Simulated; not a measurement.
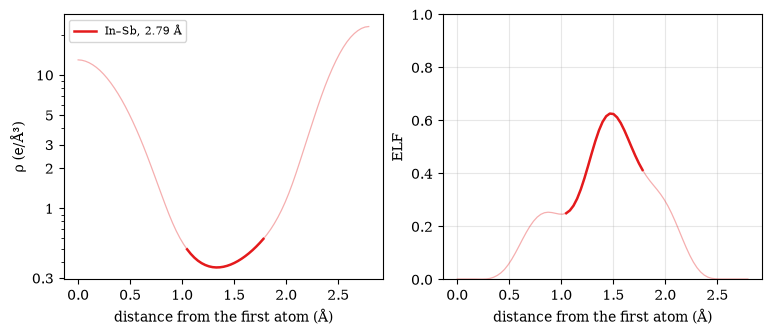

Figure. InSb (slab). Valence charge density (pseudo) and electron localisation function along straight lines between neighbouring atoms. Thin, pale parts lie inside the atomic spheres.

All numbers below come from an electronic-structure code, DFT PBE+D3(BJ), scalar-relativistic, plane waves, PAW.

Core electrons are frozen (PAW), and the valence fields are smoothed inside the atomic spheres.

```yaml
crystal:
  lattice:
    - [4.64457, 0.00000, 0.00000]
    - [-2.32228, 4.02232, 0.00000]
    - [0.00000, 0.00000, 28.00000]
  atoms:
    - { symbol: In, position: [0.33333, 0.66667, 0.51393] }
    - { symbol: Sb, position: [0.66667, 0.33333, 0.48607] }
```

What can be read from the curves?

In–Sb (2.79 Å): the density is about 0.37 e/Å³ at the midpoint; the ELF is about 0.60 at the midpoint.

Cost: the PBE+D3(BJ) single point behind this (2 atoms in its input) took 39 s of wall time on one thread of Intel Xeon 6975P-C (Granite Rapids), with a peak memory of 0.67 GiB. The host was shared with other jobs. The program was a development build.
